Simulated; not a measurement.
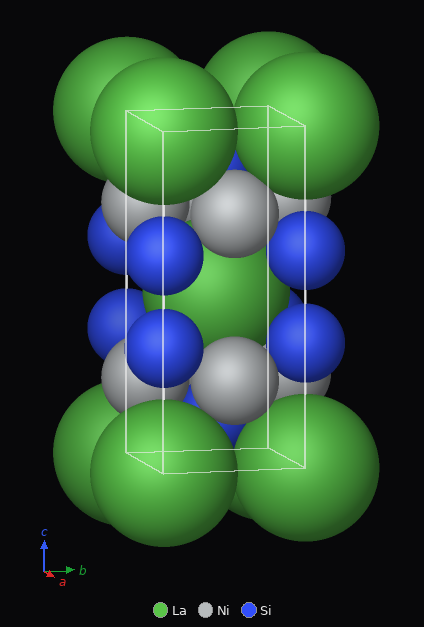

Crystal structure, space-filling style, seen slightly off an axis. The outline marks the conventional unit cell.

What structure is drawn here?

The structure is one of LaSi₂Ni₂. It belongs to space group Imm2 (No. 44) and has a body-centred orthorhombic lattice. Counting shared atoms by their share gives 2 La, 4 Si, 4 Ni, or 10 atoms. Each La has ten Si and eight Ni.

Origin of the cell: a structure type known for this compound. The cell was then strained or its atoms displaced on purpose. A calculation with the program used it as input.

At this level of theory the cell isn't at rest (force components up to 0.9 eV/Å), so its distances can differ from those at equilibrium, the more so the softer the solid.

Time and hardware: the r2SCAN single point behind this (5 atoms in its input) took 78 s on 4 threads of Arm Neoverse V2, with a peak memory of 1.4 GiB. The host was shared, and the program was a development build.
